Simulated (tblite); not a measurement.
## Run report: CsCl, single-point calculation

The run: single-point calculation of CsCl (4 atoms in the cell). Method and program: GFN1-xTB tight binding on a periodic cluster of cells at the zone centre (tblite 0.8.0).

The structure was built on a prototype by a generator. The geometry comes from this level: r2SCAN (a point of a series of volumes). It belongs to a series of runs on one base structure; here: volume +6%.

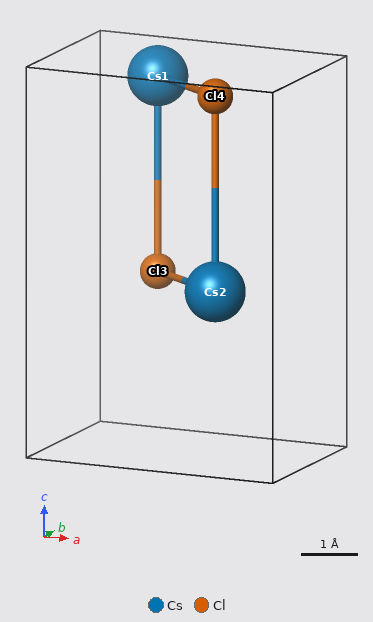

**Figure 1.** The structure as given in the input (ball-and-stick view of the cell of the calculation, seen slightly off an axis; atoms are numbered from 1 in the order of the input).

Input file:
```python
import json
from ase import Atoms
from ase.build import make_supercell
from ase.units import Bohr, GPa, Hartree
from tblite.interface import Calculator

atoms = Atoms(['Cs', 'Cs', 'Cl', 'Cl'],
              cell=[[6.05526074, 0.0, 0.0], [-3.02763037, 5.24400963, 0.0], [0.0, 0.0, 7.09080231]],
              scaled_positions=[[0.333333333, 0.666666667, -0.062505527], [0.666666667, 0.333333333, 0.437494473], [0.333333333, 0.666666667, 0.437505527], [0.666666667, 0.333333333, 0.937505527]],
              pbc=True)
cluster = make_supercell(atoms, [[2, 0, 0], [0, 2, 0], [0, 0, 2]])
calc = Calculator('GFN1-xTB', cluster.numbers, cluster.positions / Bohr, lattice=cluster.cell[:] / Bohr, periodic=cluster.pbc)
calc.set('temperature', 0.02 / Hartree)
calc.set('max-iter', 150)
res = calc.singlepoint()
levels = res.get('orbital-energies') * Hartree
nv = round(res.get('orbital-occupations').sum() / 2)
cells = len(cluster) // len(atoms)
out = {'energy_per_cell': res.get('energy') * Hartree / cells, 'homo': levels[nv - 1], 'lumo': levels[nv],
       'stress': (-res.get('virial') * Hartree / cluster.get_volume() / GPa).tolist(), 'charges': res.get('charges')[:len(atoms)].tolist(), 'electrons': 2 * nv / cells}
json.dump(out, open('results.json', 'w'))
for key, value in out.items():
    print(key, value)
```

Launch command:
```bash
python run.py
```

Log:
```
------------------------------------------------------------
  cycle        total energy    energy error   density error
------------------------------------------------------------
      1     -75.12598408451  -7.5040201E+01   6.0924410E-01
      2     -72.49242508407   2.6335590E+00   3.8176479E-01
      3      3312.261896830   3.3847543E+03   2.6620546E+00
      4     -70.24463977318  -3.3825065E+03   8.9650834E-02
      5     -73.49831651823  -3.2536767E+00   5.8276961E-02
      6     -74.76665654995  -1.2683400E+00   3.2302511E-02
      7     -74.97396567283  -2.0730912E-01   2.4474108E-02
      8     -75.00933963233  -3.5373960E-02   2.2219879E-02
      9     -75.16896234232  -1.5962271E-01   6.0777690E-03
     10     -75.17988264902  -1.0920307E-02   1.1979443E-03
     11     -75.18024093215  -3.5828313E-04   2.9044428E-04
     12     -75.18026759610  -2.6663950E-05   6.6711046E-06
     13     -75.18026751532   8.0777397E-08   1.2337351E-05
------------------------------------------------------------

 total:                                   0.685 sec
energy_per_cell -255.71991009683734
homo 30.320805432776112
lumo 33.5234097822216
stress [[-2.253866321326427, -0.005997536710542579, 0.0007628310703121796], [-0.005997536710542548, -2.2607916771874654, -0.00044042072332337815], [0.0007628310703121742, -0.0004404207233233679, -2.5310882403638875]]
charges [0.8106452716992399, 0.8106451213814047, -0.8114270412341296, -0.8118177495481129]
electrons 16.0
```

Summary:

- outcome: converged
- space group (tolerance 0.01 Å): P6₃/mmc (194)
- electrons treated: 16
- total energy: −255.7199 eV
- band gap: 3.20 eV
- pressure: −2.35 GPa
- hardware: 1 thread of Arm Neoverse V1, 24 GiB of memory available, shared host
- wall time: 1.3 s
- peak memory: 0.099 GiB
